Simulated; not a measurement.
**Geometry relaxation, with input and output: Li₅F (part 2 of 2)**

Continued. System: Li₅F (P1, 12 atoms in the cell). Method: DFT PBE, scalar-relativistic, plane waves, PAW; cutoff 420 eV, 6×4×2 k-mesh, Gaussian smearing of 0.2 eV. The structure was made by a generator, so it may or may not be a known phase. The run did not end well.

Geometry of the input (Å; fractional positions):
```
0.0501  -0.0249  3.2698
5.9715  0.0227  0.0872
0.0455  11.5362  -0.0868
Li 0.0232  0.7990  0.4028
Li 0.0203  0.7445  0.8952
Li -0.0469  0.2468  0.1162
Li -0.0744  0.2148  0.6138
Li -0.0093  0.2145  0.3981
Li 0.0471  0.2297  0.8720
Li 0.0230  0.7561  0.0954
Li 0.0186  0.7740  0.6115
Li 0.4876  0.5243  0.2571
Li 0.5397  0.4961  0.7437
F  -0.0389  1.0043  -0.0059
F  0.0100  0.9959  0.5001
```

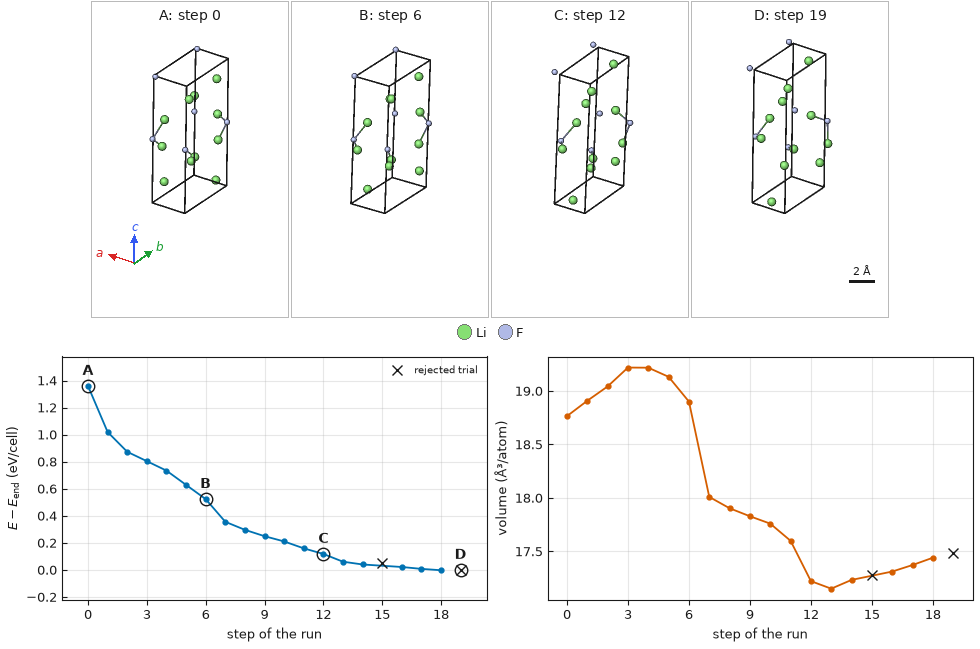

**Figure 1.** Frames of the relaxation (ball-and-stick view of the cell of the calculation, seen at an oblique angle) above the curves, on which the letters mark them (the first geometry is step 0 here and step 1 in the log).

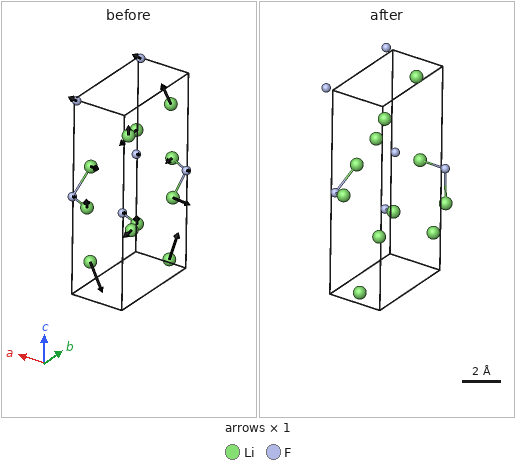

**Figure 2.** Before (left) and after (right) the relaxation, at one scale (ball-and-stick view of the cell of the calculation, seen at an oblique angle). The black arrows give the displacements (without the part carried along by the change of the cell), at true length. The run was cut off at its time limit before the relaxation converged, so the last structure is only a point on the way. After 19 geometry steps the energy has fallen by 1.360 eV per cell of the calculation. Largest force component: 1.3 eV/Å at the start, 0.078 eV/Å at the end. The pressure goes from 0.88 to −0.10 GPa. The line search rejected the trial steps at points 15, 19 (counted from 0) and went back. Li3 moves most relative to the cell: 1.78 Å. Largest moves by element: Li 1.78 Å, F 0.60 Å. The volume changes by −6.8 %, with a 3.270 → 3.220 Å (−1.6 %), b 5.972 → 5.465 Å (−8.5 %), c 11.537 → 11.940 Å (+3.5 %), α 89.6° → 87.3°, β 90.9° → 89.5°, γ 88.3° → 90.3°. Among the contacts that change: Li3–F11 3.844 → 1.919 Å, Li1–F12 1.632 → 1.881 Å, Li7–F11 1.885 → 2.042 Å, Li5–F12 1.750 → 1.895 Å. New near contacts form: Li3–F11 (3.84 → 1.92 Å). Among the angles that change: Li2–F11–Li3 170.8° → 121.8°, Li1–F12–Li4 172.9° → 135.4°, Li5–F12–Li8 177.6° → 147.0°. The space group stays P1 (No. 1). (Atoms are counted from 1 in the order of the input.)

```
Step cancelled. What follows is not a result of the run: it is the report of the last solve that finished, which converged after 8 SCF iterations.
Free energy (F): -3668.704831 eV
Harris-Foulkes:  -3668.704831 eV  (|F-HF|=2.08e-8)
Internal energy: -3668.616902 eV  (E = F + TS)
E sigma→0 (E₀):  -3668.660867 eV
Entropy (-TS):   -0.087929 eV (-7.327 meV/atom)
Fermi energy:    1.824652 eV
--- Per-component energies (eV) ---
  E_band       = -1054.021299
  E_kinetic    = 628.610932
  E_local      = -3306.465481  (includes V_loc(G=0)·N_el)
  E_nonlocal   = -185.380682
  E_hartree    = 1202.939802
  E_xc         = -263.052333
  E_vxc        = -337.710575  (∫ρ·V_xc dr)
  E_paw        = -611.390509  (= ΣΔE_a)
  E_vpaw       = -258.955691  (= ΣTr[D̂ρ^β])
  E_aug_tail   = 0.003544  (compensation charges beyond the density's cutoff)
  E_ewald      = -1133.882176
  E_smearing   = -0.087929  (= −TS)
  E_closure    = -0.000000  (closes the sum)
  Σ components = -3668.704831   (vs F -3668.704831, Δ=0.00e0)
--- Forces (eV/Å), atoms counted from 1 ---
  atom   1  Li     0.01367040    -0.01853754     0.00746677
  atom   2  Li     0.00552557     0.00084803    -0.01104590
  atom   3  Li     0.00017393    -0.00368202     0.03067533
  atom   4  Li    -0.00493593    -0.07512594     0.01078201
  atom   5  Li    -0.03260393    -0.01056499    -0.02043887
  atom   6  Li    -0.02114183     0.05865464     0.01210594
  atom   7  Li    -0.01865871     0.01781723    -0.01177032
  atom   8  Li     0.01168330     0.04234781    -0.01993803
  atom   9  Li     0.02260607     0.02891555    -0.00571004
  atom  10  Li     0.03393649    -0.07762263     0.00117426
  atom  11  F     -0.01392749     0.00811351     0.00090095
  atom  12  F      0.00370728     0.02873789     0.00584199
  max |Σ_I F_I| component: 9.84e-5 eV/Å
--- Stress (GPa, compression-positive) ---
       -0.124295      -0.015602       0.025258
       -0.015598      -0.198496      -0.077281
        0.025259      -0.077281      -0.297960
  P = ⅓ Tr σ = -0.2069 GPa (-2.069 kbar)
--- Band table (eV; the first three rows and the last of 28) ---
  k-point 0: bands = ["-45.0627", "-45.0577", "-45.0418", "-45.0301", "-45.0212", "-44.9798", "-44.9409", "-44.8690", "-44.6380", "-44.6363", "-23.8291", "-23.6448", "-5.7587", "-5.5645", "-5.5577", "-5.5223", "-5.1231", "-4.5896", "-1.3181", "-0.7004", "-0.1371", "1.5142", "1.9809", "2.2874", "2.3436", "3.7795", "4.0521", "4.4033", "5.3479", "5.9662", "6.9766", "7.1863", "7.5217", "7.8207"]
  k-point 1: bands = ["-45.0627", "-45.0577", "-45.0418", "-45.0301", "-45.0212", "-44.9798", "-44.9409", "-44.8690", "-44.6380", "-44.6363", "-23.8291", "-23.6448", "-5.7587", "-5.5643", "-5.5579", "-5.5224", "-5.1232", "-4.5896", "-1.1265", "-1.0915", "0.5596", "0.6457", "2.1942", "2.2648", "2.7054", "3.4219", "4.1930", "4.7856", "5.3519", "5.7016", "6.3325", "6.7813", "7.5336", "8.3998"]
  k-point 2: bands = ["-45.0626", "-45.0570", "-45.0413", "-45.0312", "-45.0213", "-44.9798", "-44.9409", "-44.8691", "-44.6380", "-44.6364", "-23.8293", "-23.6448", "-5.7518", "-5.5798", "-5.5619", "-5.5269", "-5.1224", "-4.5906", "-1.0691", "-0.4884", "0.0628", "0.8305", "1.2667", "2.0344", "2.4937", "3.1696", "4.3823", "5.0434", "5.6923", "6.2166", "6.7962", "7.7048", "8.0104", "8.4490"]
  k-point 27: bands = ["-45.0539", "-45.0513", "-45.0363", "-45.0298", "-45.0198", "-44.9777", "-44.9384", "-44.8659", "-44.6348", "-44.6331", "-23.7995", "-23.5734", "-5.8538", "-5.5515", "-5.5487", "-5.4974", "-5.4195", "-5.3757", "2.0337", "2.0477", "2.0616", "2.1145", "2.3098", "2.5050", "3.1515", "3.2236", "3.5635", "4.5733", "4.8654", "4.9762", "5.8436", "6.1706", "6.5464", "7.0511"]
End of that report.
Error: SIGTERM received: cancelled by the caller after 6 completed SCF iterations
```

**Trajectory as extended XYZ (Å, eV, eV/Å), 8 of the 20 frames kept, from step=1 to step=20**
```
12
Lattice="0.0501 -0.0249 3.2698 5.9715 0.0227 0.0872 0.0455 11.5362 -0.0868" Properties=species:S:1:pos:R:3:forces:R:3 step=1 energy=-3667.34526 pressure_GPa=0.88
Li    4.7904    4.6641    0.1106   -1.1936  -1.2819   0.0025
Li    4.4874   10.3441    0.0538    0.3989  -0.3947  -0.0541
Li    1.4768    1.3473   -0.1419   -0.3963  -0.3206  -0.0183
Li    1.3069    7.0877   -0.2779    0.0342   0.1280   0.0963
Li    1.2986    4.5978   -0.0463    0.6580  -0.6141   0.0603
Li    1.4136   10.0637    0.0983   -0.4839   0.4343   0.0097
Li    4.5203    1.1168    0.1329    0.3953   0.4180  -0.0947
Li    4.6508    7.0719    0.0751   -0.1545   0.3826   0.0531
Li    3.1672    2.9656    1.6178   -0.0405   0.1507   0.0477
Li    3.0231    8.5773    1.7434    0.1756  -0.0338  -0.2161
F     5.9952   -0.0443   -0.0391   -0.0905   0.0272   0.2132
F     5.9703    5.7916    0.0760    0.6973   1.1043  -0.0996
12
Lattice="0.0043 -0.0730 3.4025 5.8184 -0.0024 0.0089 -0.0010 11.6553 -0.2588" Properties=species:S:1:pos:R:3:forces:R:3 step=4 energy=-3667.90091 pressure_GPa=-0.04
Li    4.5240    4.5095   -0.1271   -0.0456  -0.0006  -0.0218
Li    4.3674   10.4551   -0.2879   -0.0322   0.0564  -0.0141
Li    1.4366    1.1652   -0.2587    0.0327  -0.0572  -0.0189
Li    1.3210    7.1300   -0.3534    0.0146  -0.0189  -0.0247
Li    1.3403    4.5276    0.0579   -0.0247  -0.0100   0.0286
Li    1.1669   10.2339    0.0265   -0.0362  -0.0321   0.0206
Li    4.6268    1.4318    0.0411    0.0524   0.0263   0.0186
Li    4.5093    7.1553   -0.0915    0.0123   0.0118   0.0055
Li    2.8911    2.8790    1.6349   -0.0064  -0.0207  -0.0066
Li    2.9088    8.7107    1.5188   -0.0023   0.0071   0.0047
F     5.8102   -0.0085    0.0015    0.0065   0.0139   0.0102
F     5.8256    5.8252   -0.1206    0.0294   0.0235  -0.0023
12
Lattice="0.0075 -0.1042 3.3821 5.8121 -0.0177 0.0139 -0.0293 11.6913 -0.3675" Properties=species:S:1:pos:R:3:forces:R:3 step=6 energy=-3668.07612 pressure_GPa=-0.46
Li    4.3414    4.5905   -0.2770    0.0677   0.2134  -0.0338
Li    4.1719   10.7471   -0.4088    0.0261   0.1228   0.0344
Li    1.6589    0.8634   -0.3759   -0.0976  -0.1607   0.0164
Li    1.3940    7.0241   -0.5227    0.1000  -0.0346  -0.0433
Li    1.1993    4.4297    0.1299   -0.1506   0.0600  -0.0107
Li    0.9348   10.1224    0.0604   -0.1539  -0.0394   0.0260
Li    4.9077    1.6410    0.1112    0.1843  -0.0344   0.0396
Li    4.5864    7.2809   -0.1575    0.0620   0.0403   0.0258
Li    2.8282    2.7334    1.5769    0.0082   0.0249  -0.0023
Li    2.8782    8.7822    1.4457    0.0216   0.0226  -0.0186
F     5.8324   -0.0097    0.0920    0.0111   0.0317  -0.0759
F     5.7979    5.8690   -0.2162   -0.0787  -0.2472   0.0423
12
Lattice="0.0464 -0.1132 3.1778 5.8102 0.0142 0.0797 0.0320 11.6525 -0.3948" Properties=species:S:1:pos:R:3:forces:R:3 step=9 energy=-3668.40839 pressure_GPa=0.01
Li    4.2358    4.8361   -0.4478   -0.0113   0.0299  -0.0302
Li    4.0878   11.1357   -0.2811    0.0447   0.0349   0.0290
Li    1.6486    0.4619   -0.6058   -0.0857  -0.0294  -0.0435
Li    1.6250    6.7708   -0.6952    0.0706   0.0122  -0.0341
Li    1.0036    4.3239    0.2089   -0.0222   0.0138   0.0044
Li    0.6120    9.9019    0.1521   -0.0585  -0.0287  -0.0048
Li    5.3363    1.8359    0.4154    0.0608  -0.0068   0.0401
Li    4.8700    7.4158   -0.0269    0.0027   0.0236   0.0295
Li    2.8453    2.6113    1.4713    0.0098  -0.0091  -0.0073
Li    2.9635    8.9135    1.3922    0.0072   0.0126   0.0051
F     5.8196    0.0177    0.2069    0.0047   0.0083   0.0187
F     5.8464    5.8504   -0.2256   -0.0227  -0.0613  -0.0068
12
Lattice="0.1021 -0.1119 3.1321 5.7548 0.0649 0.1815 0.1276 11.7446 -0.3888" Properties=species:S:1:pos:R:3:forces:R:3 step=12 energy=-3668.54521 pressure_GPa=-0.12
Li    4.2916    4.8585   -0.6688   -0.0051  -0.0354   0.0186
Li    4.0817   11.6557    0.0084   -0.0646  -0.0150  -0.0600
Li    1.3705    0.2183   -0.9014   -0.0351  -0.0180  -0.0168
Li    1.6883    6.9016   -0.9077   -0.0293   0.0110  -0.0006
Li    1.1234    4.4478    0.1332    0.0454  -0.0569  -0.0109
Li    0.4193    9.8249    0.1460   -0.0174  -0.0501  -0.0167
Li    5.6516    1.9693    0.9549   -0.0237   0.0870  -0.0706
Li    4.8237    7.3511    0.2559   -0.0127  -0.0333  -0.0106
Li    2.8717    2.5477    1.4212   -0.0169   0.0085   0.0047
Li    3.1230    9.1837    1.5379    0.0035   0.0071   0.0191
F     5.7820    0.0751    0.5876    0.1688   0.0045   0.1764
F     5.8601    5.9043   -0.3030   -0.0131   0.0908  -0.0325
12
Lattice="0.0129 -0.0243 3.1248 5.5340 0.0806 0.0226 0.1531 11.9620 -0.0796" Properties=species:S:1:pos:R:3:forces:R:3 step=15 energy=-3668.66443 pressure_GPa=0.08
Li    4.2829    4.7935   -0.7457    0.0475   0.0420  -0.0351
Li    3.9489   11.9140    0.2432    0.0198   0.0409   0.0389
Li    1.2152    0.1282   -1.0022   -0.0229  -0.0487  -0.0381
Li    1.4338    7.2197   -0.8662    0.0123   0.0414  -0.0269
Li    1.3595    4.7020    0.1823   -0.0031   0.0257   0.0191
Li    0.4023    9.9044    0.5139   -0.0191  -0.0001  -0.0237
Li    5.4530    2.1721    0.5387    0.0233  -0.0298   0.0218
Li    4.3867    7.3277    0.2839   -0.0031  -0.0308   0.0240
Li    2.7520    2.5526    1.6350   -0.0158   0.0288  -0.0026
Li    3.0812    9.4295    1.8344    0.0149   0.0208  -0.0187
F     5.6417    0.1036    0.5641   -0.0332   0.0031   0.0085
F     5.6360    6.0835   -0.3362   -0.0207  -0.0932   0.0327
12
Lattice="0.0058 -0.0126 3.1494 5.5183 0.0911 0.0106 0.1730 11.9563 -0.0394" Properties=species:S:1:pos:R:3:forces:R:3 step=17 energy=-3668.68300 pressure_GPa=0.03
Li    4.3547    4.7651   -0.7839    0.0356   0.0180  -0.0237
Li    3.9376   11.9497    0.3003    0.0114   0.0265   0.0244
Li    1.1901    0.0941   -1.0334   -0.0150  -0.0346  -0.0189
Li    1.3908    7.2653   -0.8607   -0.0024   0.0296  -0.0158
Li    1.4314    4.7539    0.2359    0.0052   0.0202   0.0104
Li    0.3903    9.8942    0.5257   -0.0117  -0.0013  -0.0188
Li    5.4663    2.1783    0.5242    0.0215  -0.0171   0.0070
Li    4.3318    7.2769    0.3118   -0.0065  -0.0170   0.0129
Li    2.7411    2.5729    1.6957   -0.0106   0.0140   0.0066
Li    3.0989    9.4420    1.8592    0.0071   0.0140  -0.0096
F     5.6144    0.1094    0.5405   -0.0234   0.0038  -0.0004
F     5.6384    6.0833   -0.3082   -0.0111  -0.0558   0.0259
12
Lattice="-0.0094 0.0141 3.2195 5.4634 0.1371 -0.0140 0.2605 11.9373 0.0514" Properties=species:S:1:pos:R:3:forces:R:3 step=20 energy=-3668.70483 pressure_GPa=-0.10 accepted=F
Li    4.6952    4.6674   -0.9122    0.0137  -0.0185   0.0075
Li    3.9146   12.0750    0.4569    0.0055   0.0008  -0.0110
Li    1.1109   -0.0329   -1.1449    0.0002  -0.0037   0.0307
Li    1.1648    7.4425   -0.8774   -0.0049  -0.0751   0.0108
Li    1.7452    5.0103    0.3715   -0.0326  -0.0106  -0.0204
Li    0.3425    9.8660    0.5154   -0.0211   0.0587   0.0121
Li    5.5607    2.1621    0.4778   -0.0187   0.0178  -0.0118
Li    4.1293    7.0852    0.3487    0.0117   0.0423  -0.0199
Li    2.7016    2.6572    1.9687    0.0226   0.0289  -0.0057
Li    3.1190    9.4702    1.9323    0.0339  -0.0776   0.0012
F     5.5172    0.1203    0.4528   -0.0139   0.0081   0.0009
F     5.6661    6.1056   -0.1857    0.0037   0.0287   0.0058
```

**Outcome**

- outcome: stopped at the time limit
- space group (tolerance 0.01 Å): P1 (1)
- final cell: a = 3.220 Å, b = 5.465 Å, c = 11.940 Å, α = 87.31°, β = 89.51°, γ = 90.31°
- wall time: 6.8 min
- peak memory: 0.47 GiB

The run was cut off by its time limit, so the output is incomplete.

Hardware used: one thread of Arm Neoverse V1. The host was shared with other jobs. The program was a development build.
